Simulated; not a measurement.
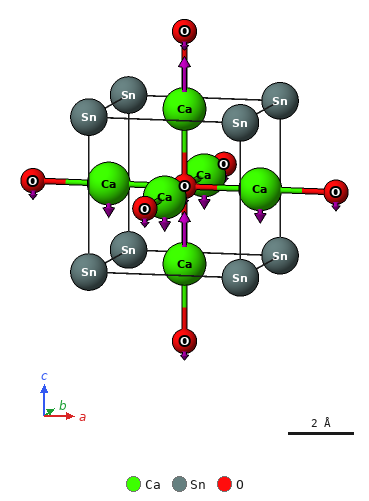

Phonons of a crystal of Ca3SnO (a generated structure), space group Pm-3m (No. 221), at the zone centre. The optical levels lie at 117 (×3), 149 (×3), 239 (×3), 277 (×3) cm⁻¹. One mode is drawn. Displacements are drawn as purple arrows; their common scale and sign are arbitrary. Style: ball-and-stick. Shown: the cell of the calculation, slightly off an axis.

The calculation used DFT PBE, scalar-relativistic, plane waves, PAW. Set-up: plane-wave cutoff 420 eV; k-point mesh 8 × 8 × 8; occupations fermi dirac; smearing width 0.15 eV; no spin polarisation.

The frequencies depend somewhat on the k-mesh and the smearing.

To which level does it belong?

The level at 239 cm⁻¹. This is the T₁u mode (triply degenerate; one member of the set is drawn), optical level 3 of 4, counted from below, infrared-active by symmetry. The Sn atoms hardly move; of the bonds it mainly stretches Ca–O, some lengthening while others shorten; the kinetic energy is shared as Ca 98 %, O 2 %. In this calculation the crystal has no gap, so free carriers would screen its infrared response.

The PBE phonon run behind this took 17 min of wall time on one thread of Arm Neoverse V2, with a peak memory of 1.5 GiB. Launch command: `dft run input.yaml --threads 1 --pin off --max-ram 2560MiB --backend cpu --events-out ev --progress --plain --runs-dir out`. The host was shared, so the time is rough. The program was a development build.
